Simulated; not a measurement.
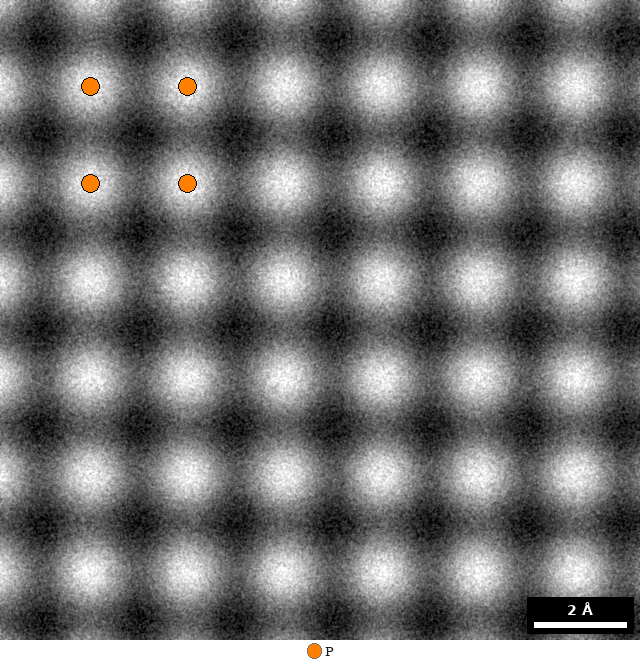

Integrated-DPC-like image of P (Im-3m, No. 229) along [001]. Simulated as the projected potential of neutral atoms (B = 0.5 Å²) blurred by a 1.11 Å probe, the thin-sample limit of integrated differential phase contrast. The display is stretched by a gamma of 0.8; percentages refer to the linear signal. Shot noise was added. Model: the end point of a relaxation with DFT, LDA (PW92), plane waves (420 eV) with PAW, scalar-relativistic; the starting structure was generated, so it need not be a known form of this composition.

Coloured dots in one corner mark the columns of the model.

### Describe what the image shows.

The columns repeat on a square net with a repeat of 2.13 Å (plane group p4mm). All columns are alike (P). The shortest distance between visible columns is 2.13 Å in projection. Along the beam the structure repeats every 3.01 Å (by the cell; the image doesn't show it).

The run behind this took 2.8 s of wall time on 2 threads (processor not recorded). The program was a development build.
